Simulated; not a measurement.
Be31NiSe32: several calculations on one system

Part 1: Relaxation

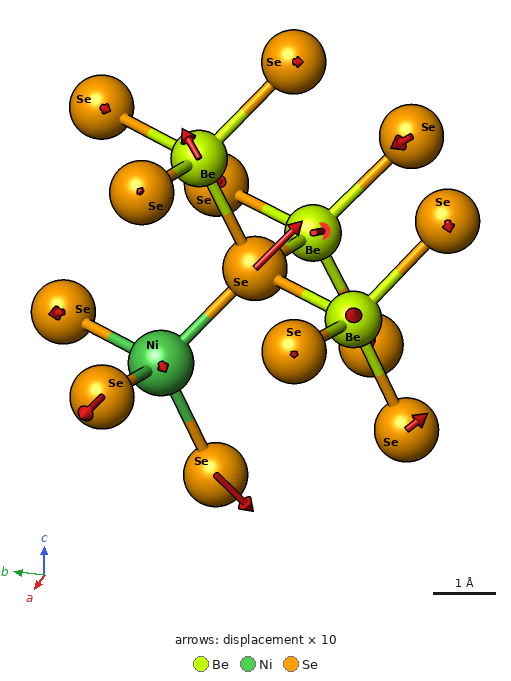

This is a relaxation of a defect cell of composition Be₃₁NiSe₃₂ (cell charge +1). The starting structure is drawn; red arrows show the displacements, magnified 10 times.

Style: ball-and-stick. Shown: the atoms within 4.2 Å of the atom that moves most (axes of the cell of the calculation), from a free direction.

Computed with DFT, PBEsol, PAW, plane waves. Settings: plane-wave cutoff 420 eV; k-point mesh 1 × 1 × 1; mesh shifted by (0.25, 0.25, 0.25); collinear spin; atoms relaxed in a fixed cell; force threshold 0.03 eV/Å; at most 80 steps.

Describe the change and its energy.

The atom that moves furthest is a Se atom (0.11 Å along [−1 −2 2]). Largest moves by element: Se 0.11 Å, Be 0.09 Å, Ni 0.02 Å. The cell doesn't change. Some distances before and after: Ni–Se 2.194 → 2.307 Å, Ni–Se 2.223 → 2.307 Å, Be–Se 2.285 → 2.212 Å, Be–Se 2.257 → 2.209 Å. Bond angles that change, for instance: Se–Be–Se 111.1° → 106.1°, Se–Be–Se 110.2° → 106.1°, Be–Se–Be 107.8° → 111.5°. Over 3 accepted moves (4 points after the start) the energy falls by 0.536 eV per cell of the calculation. The largest force component goes from 0.82 to 0.004 eV/Å. The line search rejected the trial step at point 3 of the run, counted from 0. Cost: 6.5 s on 1 × NVIDIA GB200 with 8 threads of Arm Neoverse-V2, peak memory 2 GiB.

Limits of the set-up: the cell is charged, on a uniform background, and energies carry no finite-size correction.

Part 2: Relaxation

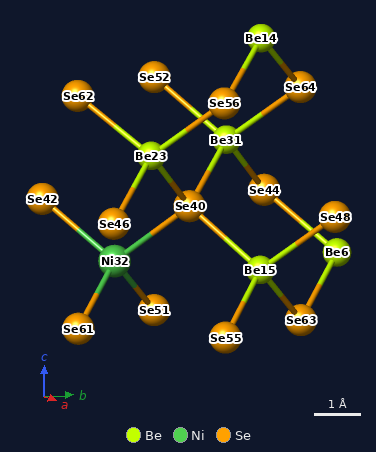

A defect cell of composition Be₃₁NiSe₃₂, before the relaxation. Style: ball-and-stick. Shown: the atoms within 4.2 Å of the atom that moves most (axes of the cell of the calculation (origin shifted)), slightly off an axis.

Theory: DFT, PBEsol, PAW, plane waves.

(plane-wave cutoff 420 eV; k-point mesh 1 × 1 × 1; mesh shifted by (0.25, 0.25, 0.25); collinear spin; atoms relaxed in a fixed cell; force threshold 0.03 eV/Å; at most 80 steps)

```
CELL_PARAMETERS angstrom
10.25764 0.00000 0.00000
0.00000 10.25764 0.00000
0.00000 0.00000 10.25764
ATOMIC_POSITIONS crystal
Be 0.99717 0.99872 0.99943
Be 0.99737 0.99880 0.49997
Be 0.99810 0.49689 0.00056
Be 0.00050 0.49994 0.50164
Be 0.50182 0.99607 0.00023
Be 0.50198 0.99489 0.50175
Be 0.49842 0.49969 0.99967
Be 0.25212 0.25082 0.00016
Be 0.25120 0.24641 0.49882
Be 0.24943 0.75067 0.00155
Be 0.25104 0.74708 0.49967
Be 0.74479 0.25047 0.99993
Be 0.74920 0.25272 0.50240
Be 0.74767 0.74755 0.99876
Be 0.74762 0.74573 0.50098
Be 0.25294 0.99765 0.24646
Be 0.25476 0.99933 0.75062
Be 0.25171 0.50187 0.25140
Be 0.24645 0.49961 0.74774
Be 0.75263 0.00115 0.24921
Be 0.75012 0.00104 0.74981
Be 0.75159 0.50164 0.25032
Be 0.75186 0.50031 0.75524
Be 0.99845 0.25373 0.24846
Be 0.00242 0.25143 0.75251
Be 0.00091 0.75045 0.25079
Be 0.00300 0.74938 0.75253
Be 0.49770 0.25358 0.24848
Be 0.49548 0.25104 0.74949
Be 0.49943 0.74663 0.24832
Be 0.49797 0.74886 0.75242
Ni 0.49854 0.49848 0.50046
Se 0.12143 0.12492 0.12445
Se 0.12459 0.12454 0.62818
Se 0.12834 0.62477 0.12324
Se 0.12419 0.62422 0.62478
Se 0.62620 0.12740 0.12520
Se 0.62334 0.12404 0.62333
Se 0.62444 0.62169 0.12470
Se 0.62559 0.62589 0.62826
Se 0.37526 0.37510 0.12563
Se 0.37418 0.37637 0.62445
Se 0.37485 0.87621 0.12399
Se 0.37384 0.87251 0.62613
Se 0.87571 0.37194 0.12850
Se 0.87531 0.37788 0.62768
Se 0.87668 0.87307 0.12443
Se 0.87569 0.87223 0.62478
Se 0.37632 0.12826 0.37300
Se 0.37045 0.12162 0.87725
Se 0.37440 0.62606 0.37665
Se 0.37605 0.62629 0.87721
Se 0.87441 0.12081 0.37739
Se 0.87284 0.12434 0.87447
Se 0.87726 0.62685 0.37450
Se 0.87394 0.62542 0.87724
Se 0.12425 0.37530 0.37675
Se 0.12540 0.37560 0.87680
Se 0.12473 0.87480 0.37725
Se 0.12362 0.87653 0.87524
Se 0.62611 0.37713 0.37402
Se 0.62343 0.37646 0.87388
Se 0.62553 0.87514 0.37462
Se 0.62265 0.87491 0.87482
```

### Predict the outcome.

Se40 moves most: 0.16 Å along [1 1 1]. By element the largest moves are Se 0.16 Å, Ni 0.11 Å, Be 0.09 Å. The lattice vectors keep their values. Among the contacts that change: Ni32–Se42 2.194 → 2.321 Å, Ni32–Se51 2.224 → 2.321 Å, Be23–Se40 2.244 → 2.191 Å, Ni32–Se40 2.264 → 2.309 Å. Bond angles that change, for instance: Se42–Ni32–Se61 111.1° → 106.0°, Be23–Se40–Ni32 109.7° → 105.8°, Se40–Ni32–Se42 109.2° → 112.8°. The energy falls by 0.594 eV per cell of the calculation in 4 geometry steps. Largest force component: 1.1 eV/Å at the start, 0.0097 eV/Å at the end.

The end point in the same view:

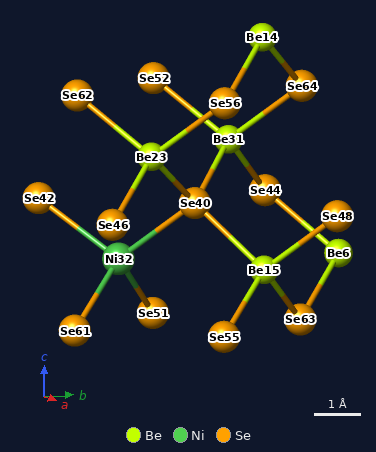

Part 3: Defect

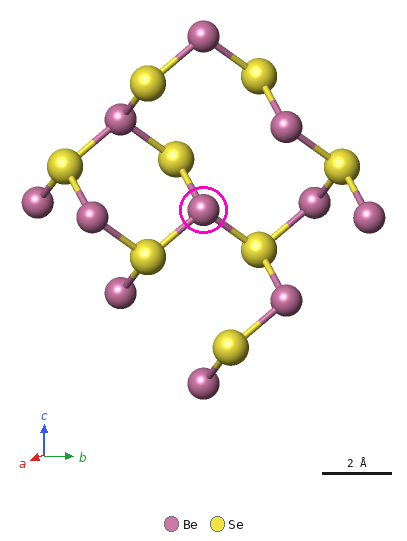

Perfect BeSe. A ball-and-stick model of the atoms within 5.4 Å of one point, in a slice 3.4 Å thick across the line of sight, seen slightly off an axis.

All numbers below come from DFT, PBEsol, PAW, plane waves. (plane-wave cutoff 420 eV; k-point mesh 1 × 1 × 1; mesh shifted by (0.25, 0.25, 0.25); collinear spin) Fermi-Dirac smearing of 0.01 eV. The axes drawn are those of the host's conventional cell.

A beryllium atom is replaced by nickel at the ringed place, in charge state 0. The supercell has 64 sites, and the atoms are relaxed at the host's cell.

Predict the relaxed surroundings of the defect.

In the host the Be atom has 4 Se at 2.22 Å; the Ni atom ends with 4 Se at 2.31 to 2.32 Å. Of the host's atoms, a selenium atom moves furthest from its site, by 0.19 Å. The Ni atom itself moves 0.10 Å from where it was put. The cell's net moment is 2.00 μB.

The relaxed defect, seen from the same direction:

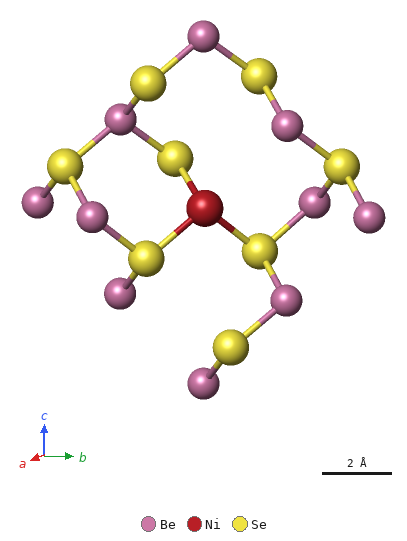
